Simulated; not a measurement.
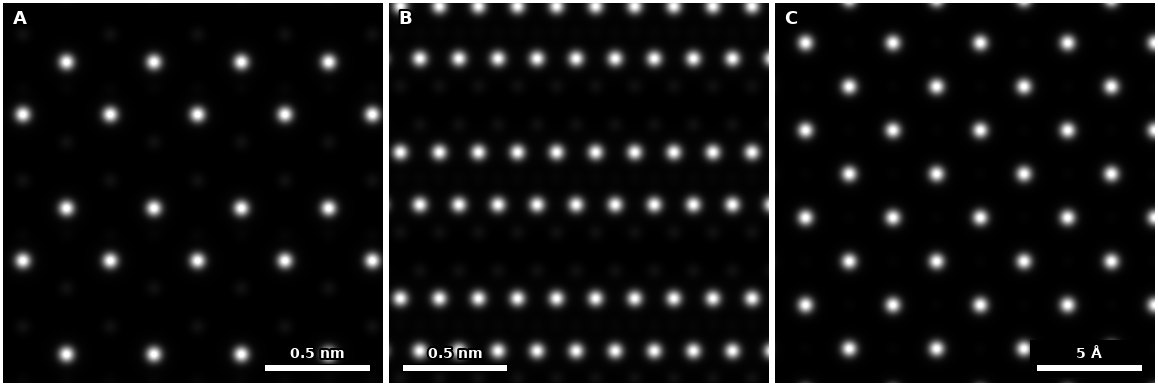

Three views of AcClO (P4/nmm, No. 129) along different zone axes. Simulation: incoherent imaging, intensity Z^1.7 per atom, probe width 0.59 Å, thin sample. The probe carries 15 % of its weight in a tail 2.5 times as wide. Structure: the geometry relaxed at fixed volume with DFT PBEsol, scalar-relativistic, plane waves, PAW.

```xyz
6
Lattice="4.2089 0.0000 0.0000 0.0000 4.2089 0.0000 0.0000 0.0000 7.0408" Properties=species:S:1:pos:R:3 pbc="T T T"
Ac    2.1045    0.0000    1.2636
Ac    0.0000    2.1045    5.7772
O     0.0000    0.0000    0.0000
O     2.1045    2.1045    0.0000
Cl    2.1045    0.0000    4.4468
Cl    0.0000    2.1045    2.5940
```

**Match the panels to the zone axes [001], [100] and [210].**

A is [100]: projected cell 4.21 × 7.04 Å, 90°, plane group p2mg. B is [210]: projected cell 1.88 × 7.04 Å, 90°, plane group p2mg. C is [001]: projected cell 2.98 × 2.98 Å, 90°, plane group p4mm.

The PBEsol fixed-volume relaxation behind this (6 atoms in its input) took 3.4 s (wall time) on 8 threads of Arm Neoverse V2. The command was `dft run input.yaml --threads 8 --pin off --max-ram 12288MiB --backend cpu --events-out ev --progress --plain --runs-dir out`. The host was shared, and the program was a development build.
